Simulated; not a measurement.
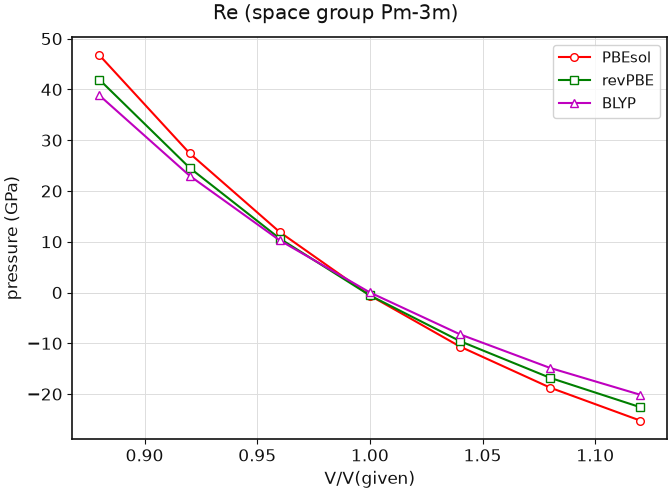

Plotted: pressure against V/V(given), with one curve for each functional, for Re (space group Pm-3m).

Computed with an electronic-structure code: plane-wave DFT, scalar-relativistic PAW made under PBE with cores redone for the functional, no dispersion; the given relaxed cell is scaled uniformly, energy at zero smearing counts from the unscaled cell, pressure at the given Fermi-Dirac smearing is positive in compression. All runs: no spin polarisation.

- wave cutoff: 420 eV
- smearing width: 0.1 eV

Settings that differ: PBEsol: k mesh 14×14×14; revPBE: k mesh 14×14×14; BLYP: k mesh 13×13×13; V(given) differs: PBEsol 16.66 Å³/atom, revPBE 17.34 Å³/atom, BLYP 17.93 Å³/atom.

Order the curves by fitted bulk modulus, smallest first.

Answer. BLYP 230, revPBE 254, PBEsol 283 GPa.

For PBEsol: how does the pressure vary with V/V(given)?

Answer. It falls from 46.72 GPa at V/V(given) 0.88 to −25.23 GPa at 1.12, and changes sign near 1.00.

The computed values:

PBEsol:
```tsv
V/V(given)	pressure (GPa)
0.88	46.72
0.92	27.42
0.96	11.90
1.00	-0.59
1.04	-10.65
1.08	-18.74
1.12	-25.23
```

revPBE:
```tsv
V/V(given)	pressure (GPa)
0.88	41.91
0.92	24.56
0.96	10.63
1.00	-0.57
1.04	-9.58
1.08	-16.81
1.12	-22.59
```

BLYP:
```tsv
V/V(given)	pressure (GPa)
0.88	38.81
0.92	23.00
0.96	10.27
1.00	0.01
1.04	-8.24
1.08	-14.86
1.12	-20.14
```

Wall-clock times: PBEsol equation of state (7 runs), 0.5 to 0.76 s each on 2 threads of AMD EPYC 9R45 (Zen 5); revPBE equation of state (7 runs), 0.77 to 1.4 s each on 2 threads of Intel Xeon Platinum 8488C (Sapphire Rapids); BLYP equation of state (7 runs), 0.94 to 1.5 s each on 2 threads of Intel Xeon Platinum 8259CL (Skylake/Cascade Lake). This isn't a like-for-like benchmark. The hosts were shared with other jobs. The program was a development build.
